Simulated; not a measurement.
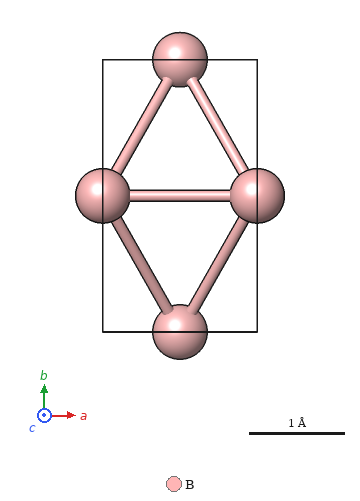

The input geometry of run 1 (ball-and-stick view of the cell of the calculation, along the c axis; atoms are numbered from 1 in the order of the input). An atom can appear more than once, as a periodic image. Near neighbours in the periodic cell (some may lie outside the picture): B has 6 B at 1.62 to 1.86 Å.

## What a change does: geometry relaxation on B

System: B (Pmmn, 2 atoms in the cell).
Method of run 1: Kohn-Sham DFT of a periodic cell, PBEsol0, built-in PAW, no spin polarisation.

The structure was built on a prototype by a generator; it need not be a known phase. Text and figures count atoms from 1; the logs count them from 0 in places.

## Input file, run 1
```yaml
crystal:
  lattice:
    - [1.62456, 0.0, 0.0]
    - [0.0, 2.86615, 0.0]
    - [0.0, 0.0, 3.9144]
  atoms:
    - { symbol: B, position: [0.0, 0.5, 0.60926] }
    - { symbol: B, position: [0.5, 0.0, 0.39074] }
hamiltonian:
  xc: { exchange: pbesol, correlation: pbesol, exx: { coeff: 0.25 } }
  pseudopotentials: { kind: paw }
kpoints:
  mp_grid: { grid: [8, 5, 4] }
scf:
  occupations: { method: fermi_dirac, width: 0.05 }
output:
  forces: true
  stress: true
  eigenvalues: true
relax:
  f_tol: 0.01
  max_steps: 40
  cell: { stress_tol: 0.05 }
```

Hardware: 1 × NVIDIA H100 80GB HBM3, 2 threads of AMD EPYC (Zen 3), 144 GiB of memory available, shared host.

## Output, shortened to warnings, some set-up lines, iterations and results (run 1)
```
Basis set: ecut = 420 eV, 361 PW (Γ), exchange–correlation on 24×40×54 points (8 copies of the dense FFT grid, shifted against one another)
Symmetry: 8 space group operations
k-points: 45 of 160
Initial density: superposition of atomic densities (neutral atoms: chi_scale 0, normalization atom), corrected by the library's trained network
[...]
SCF iter   1: F=—  HF=-304.268025 eV  |F-HF|=—  |Δ(HF+E_count)|=         —  Δρ=1.37e-2  dr2=6.95e-2  ethr=1.77e-3  ⟨swp⟩=6.3  Hψ=1500  notcnv=0
SCF iter   2: F=—  HF=-304.240522 eV  |F-HF|=—  |Δ(HF+E_count)|=   2.75e-2  Δρ=4.00e-3  dr2=4.13e-3  ethr=6.85e-5  ⟨swp⟩=2.6  Hψ=1297  notcnv=0  defer=1
SCF iter   3: F=—  HF=-304.239196 eV  |F-HF|=—  |Δ(HF+E_count)|=   1.33e-3  Δρ=8.10e-4  dr2=6.54e-5  ethr=6.85e-5  ⟨swp⟩=3.3  Hψ=844  notcnv=0
SCF iter   4: F=—  HF=-304.239218 eV  |F-HF|=—  |Δ(HF+E_count)|=   2.21e-5  Δρ=1.01e-4  dr2=2.40e-6  ethr=1.09e-6  ⟨swp⟩=2.8  Hψ=524  notcnv=0
SCF iter   5: F=—  HF=-304.239217 eV  |F-HF|=—  |Δ(HF+E_count)|=   2.62e-7  Δρ=2.07e-5  dr2=1.41e-7  ethr=4.00e-8  ⟨swp⟩=3.0  Hψ=550  notcnv=0
[... 134 lines ...]
SCF 21 converged in 3 iterations: F = -306.320105 eV  dr2 = 5.62e-12
SCF iter   1: F=—  HF=-306.320105 eV  |F-HF|=—  |Δ(HF+E_count)|=         —  Δρ=6.06e-8  dr2=4.64e-13  ethr=3.33e-12  ⟨swp⟩=11.0  Hψ=1696  notcnv=0
SCF iter   2: F=-306.320105 eV  HF=-306.320105 eV  |F-HF|=0.00e0  |Δ(HF+E_count)|=    0.00e0  Δρ=2.98e-8  dr2=1.38e-13  ethr=1.00e-12  ⟨swp⟩=2.0  Hψ=450  notcnv=0
SCF 22 converged in 2 iterations: F = -306.320105 eV  dr2 = 1.38e-13
relax step   9: F+E_penalty+E_count = -306.32010537 eV  Δ(F+E_penalty+E_count) = +3.927e-5 eV  max|allowed force component| = 2.608e-4 eV/Å  Δτ_max = 0.0000 Å  P = +0.003 GPa …
basis re-selected at this cell: Δ(F+E_penalty+E_count) = +3.927e-5 eV, ΔP = -0.001 GPa vs the last step (what re-selecting the basis moved, of the pressure what is left beyond the Pulay correction that the steps carried, after the strain that the cell walked since its last selection, with what the …
hybrid SCF converged: 2 outer / 5 inner (+0 warm-up), last move |dexx| = 3.45e-13 eV, tail = 3.15e-13 eV
Stability not checked: this state was not tested for a lower state beside it, because the functional holds exact exchange (a hybrid, or Hartree-Fock), whose exchange loop this test does not read (fock_operator; see scf.lower_state_search)
Free energy (F): -306.320105 eV
Frozen-core exchange: fock
Harris-Foulkes:  -306.320105 eV  (|F-HF|=0.00e0)
Internal energy: -306.316529 eV  (E = F + TS)
E sigma→0 (E₀):  -306.318317 eV
Entropy (-TS):   -0.003576 eV (-1.788 meV/atom)
Fermi energy:    7.475813 eV
--- Per-component energies (eV) ---
  E_band       = -9.445629
  E_kinetic    = 97.683109
  E_local      = -104.360477  (includes V_loc(G=0)·N_el)
  E_nonlocal   = 23.042212
  E_hartree    = 31.997607
  E_xc         = -49.662838
  E_vxc        = -59.000923  (∫ρ·V_xc dr)
  E_exx        = -12.806194  (= α·E_x^exact, valence–valence)
  E_paw        = -154.136265  (= ΣΔE_a)
  E_vpaw       = -5.192367  (= ΣTr[D̂ρ^β])
  E_aug_tail   = -0.000007  (compensation charges beyond the density's cutoff)
  E_ewald      = -138.067552
  E_core_change = -0.006123  (= ΣΔE_core)
  E_smearing   = -0.003576  (= −TS)
  E_closure    = -0.000000  (closes the sum)
  Σ components = -306.320105   (vs F -306.320105, Δ=-5.68e-14)
--- Forces (eV/Å), atoms counted from 1 ---
  atom   1  B      0.00000000     0.00000000     0.00026076
  atom   2  B     -0.00000000     0.00000000    -0.00026076
  max |Σ_I F_I| component: 0.00e0 eV/Å
--- Stress (GPa, compression-positive) ---
        0.008439       0.000000       0.000000
        0.000000       0.002359      -0.000000
        0.000000      -0.000000      -0.002459
  P = ⅓ Tr σ = 0.0028 GPa (0.028 kbar)
--- Relaxed structure (7 steps of the walk, 7 accepted, 2 SCFs on fresh bases) ---
  F+E_penalty+E_count = -306.32010537 eV   max|allowed force component| = 2.608e-4 eV/Å   (the final SCF, on the basis selected at the relaxed cell)
  cell:  # Å, volume = 17.6967 Å³
    - [1.6074099672699749, 0.0, 0.0]
[...]
```

The input of run 2 differs as follows (lines with − go, lines with + come):
```diff
-  xc: { exchange: pbesol, correlation: pbesol, exx: { coeff: 0.25 } }
+  xc: hf
```

How does run 2 compare with run 1?

The total energies belong to different methods, so their difference says nothing on which is more stable or more accurate. The volume per atom goes from 8.85 to 10.54 Å³. On the same kind of shared host run 2 took about 4.9 times as long.

## Output, shortened to warnings, some set-up lines, iterations and results (run 2)
```
Basis set: ecut = 420 eV, 361 PW (Γ)
Symmetry: 8 space group operations
k-points: 45 of 160
Initial density: superposition of atomic densities (neutral atoms: chi_scale 0, normalization atom), corrected by the library's trained network
[...]
SCF iter   1: F=—  HF=-301.400525 eV  |F-HF|=—  |Δ(HF+E_count)|=         —  Δρ=1.54e-2  dr2=6.62e-2  ethr=1.77e-3  ⟨swp⟩=6.3  Hψ=1494  notcnv=0
SCF iter   2: F=—  HF=-301.385712 eV  |F-HF|=—  |Δ(HF+E_count)|=   1.48e-2  Δρ=9.06e-3  dr2=2.67e-2  ethr=1.10e-3  ⟨swp⟩=2.0  Hψ=632  notcnv=0  defer=1
SCF iter   3: F=—  HF=-301.375398 eV  |F-HF|=—  |Δ(HF+E_count)|=   1.03e-2  Δρ=7.17e-4  dr2=7.80e-5  ethr=1.15e-6  ⟨swp⟩=3.0  Hψ=1432  notcnv=0
SCF iter   4: F=—  HF=-301.375410 eV  |F-HF|=—  |Δ(HF+E_count)|=   1.27e-5  Δρ=8.24e-5  dr2=8.89e-7  ethr=1.15e-6  ⟨swp⟩=2.2  Hψ=468  notcnv=0
SCF iter   5: F=—  HF=-301.375411 eV  |F-HF|=—  |Δ(HF+E_count)|=   8.07e-7  Δρ=8.63e-6  dr2=8.16e-9  ethr=1.48e-8  ⟨swp⟩=2.7  Hψ=530  notcnv=0
[... 333 lines ...]
SCF iter   2: F=—  HF=-302.251048 eV  |F-HF|=—  |Δ(HF+E_count)|=  8.14e-11  Δρ=2.07e-7  dr2=2.32e-11  ethr=1.75e-12  ⟨swp⟩=2.8  Hψ=541  notcnv=0
SCF iter   3: F=—  HF=-302.251048 eV  |F-HF|=—  |Δ(HF+E_count)|=  1.25e-12  Δρ=3.43e-8  dr2=2.15e-11  ethr=1.00e-12  ⟨swp⟩=2.0  Hψ=448  notcnv=0
SCF iter   4: F=-302.251048 eV  HF=-302.251048 eV  |F-HF|=3.35e-12  |Δ(HF+E_count)|=  1.48e-10  Δρ=1.60e-7  dr2=5.97e-12  ethr=1.00e-12  ⟨swp⟩=3.9  Hψ=726  notcnv=0
SCF 48 converged in 4 iterations: F = -302.251048 eV  dr2 = 5.97e-12
relax step  13: F+E_penalty+E_count = -302.25104780 eV  Δ(F+E_penalty+E_count) = -3.367e-4 eV  max|allowed force component| = 3.280e-4 eV/Å  Δτ_max = 0.0000 Å  P = +0.006 GPa …
basis re-selected at this cell: Δ(F+E_penalty+E_count) = -3.367e-4 eV, ΔP = +0.004 GPa vs the last step (what re-selecting the basis moved, of the pressure what is left beyond the Pulay correction that the steps carried, after the strain that the cell walked since its last selection, with what the …
hybrid SCF converged: 2 outer / 12 inner (+0 warm-up), last move |dexx| = 7.21e-10 eV, tail = 4.75e-11 eV
Stability not checked: this state was not tested for a lower state beside it, because the functional holds exact exchange (a hybrid, or Hartree-Fock), whose exchange loop this test does not read (fock_operator; see scf.lower_state_search)
Free energy (F): -302.251048 eV
Frozen-core exchange: fock
Harris-Foulkes:  -302.251048 eV  (|F-HF|=3.35e-12)
Internal energy: -302.249164 eV  (E = F + TS)
E sigma→0 (E₀):  -302.250106 eV
Entropy (-TS):   -0.001884 eV (-0.942 meV/atom)
Fermi energy:    5.967092 eV
--- Per-component energies (eV) ---
  E_band       = -36.247275
  E_kinetic    = 94.094064
  E_local      = -137.588750  (includes V_loc(G=0)·N_el)
  E_nonlocal   = 22.577714
  E_hartree    = 45.350443
  E_xc         = 0.000000
  E_vxc        = 0.000000  (∫ρ·V_xc dr)
  E_exx        = -50.776149  (= α·E_x^exact, valence–valence)
  E_paw        = -160.884103  (= ΣΔE_a)
  E_vpaw       = -4.478890  (= ΣTr[D̂ρ^β])
  E_aug_tail   = -0.000005  (compensation charges beyond the density's cutoff)
  E_ewald      = -114.932337
  E_core_change = -0.090041  (= ΣΔE_core)
  E_smearing   = -0.001884  (= −TS)
  E_closure    = 0.000000  (closes the sum)
  Σ components = -302.251048   (vs F -302.251048, Δ=-5.68e-14)
--- Forces (eV/Å), atoms counted from 1 ---
  atom   1  B      0.00000000     0.00000000    -0.00032802
  atom   2  B      0.00000000    -0.00000000     0.00032802
  max |Σ_I F_I| component: 0.00e0 eV/Å
--- Stress (GPa, compression-positive) ---
       -0.002006       0.000000      -0.000000
        0.000000      -0.007547      -0.000000
       -0.000000      -0.000000       0.026784
  P = ⅓ Tr σ = 0.0057 GPa (0.057 kbar)
--- Relaxed structure (11 steps of the walk, 11 accepted, 2 SCFs on fresh bases) ---
[...]
```

## The two runs side by side

```tsv
quantity	run 1	run 2
outcome	converged	converged
free energy per atom (eV)	−153.1601	−151.1255
energy per atom, smearing taken to zero (eV)	−153.1592	−151.1251
gap on the mesh (eV)	0.00	0.00
pressure (GPa)	0.00	0.01
volume per atom (Å³)	8.85	10.54
largest force (eV/Å)	0.000	0.000
irreducible k-points	45	45
wall time (shared host)	44 s	3.6 min
```

For both runs: The k-point mesh may be coarse for a cell of this size, so the results may not be converged. For run 2: Points of doubt noted for this run: forces on files of another functional.
